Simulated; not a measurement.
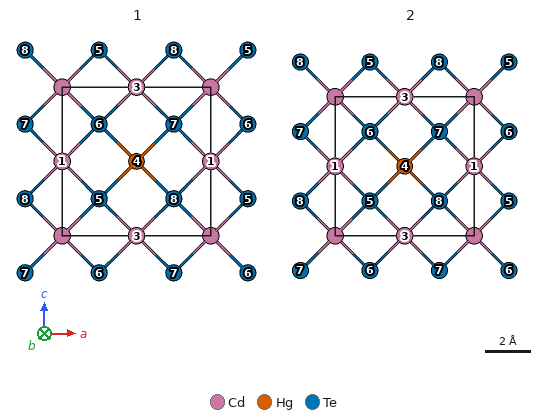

Two geometries of solid Cd$_{3}$HgTe$_{4}$ (a generated structure, set up in P-43m) (coarse preliminary run), drawn at one scale. One is the start of a relaxation, the other its converged end. The picture is a ball-and-stick view of the cell of the calculation, seen along the b axis.

Theory: DFT PBE, scalar-relativistic, plane waves, PAW. (plane-wave cutoff 420 eV; k-point mesh 4 × 4 × 4; occupations gaussian; smearing width 0.1 eV; no spin polarisation; cell and atoms relaxed; force threshold 0.04 eV/Å; at most 70 steps)

> Which one is relaxed?

Structure 1 is the relaxed one. The largest moves relative to the cell, 0.010 Å, are those of Te atoms. Cd and Hg stay in place. Cell: a = b = c 6.191 → 6.621 Å (+6.9 %). Volume +22.3 %. Among the contacts that change: Hg–Te 2.681 → 2.877 Å, Cd–Te 2.681 → 2.864 Å. The space group stays P-43m (No. 215). After 3 accepted moves (4 points after the start) the energy has fallen by 201 meV per atom. Largest force component: 0.099 eV/Å at the start, 0.00061 eV/Å at the end. The pressure goes from 11.69 to 0.09 GPa. At 1 point the geometry stayed and the basis and grid were re-selected for the new cell (energy shift of 1.3 meV per atom at most each time).

Timing: the PBE cell relaxation behind this (8 atoms in its input) took 88 s on one thread of Arm Neoverse V2, with a peak memory of 0.58 GiB. Launch command: `dft run input.yaml --threads 1 --pin off --max-ram 2560MiB --backend cpu --events-out ev --progress --plain --runs-dir out`. The host was shared with other jobs. The program was a development build.
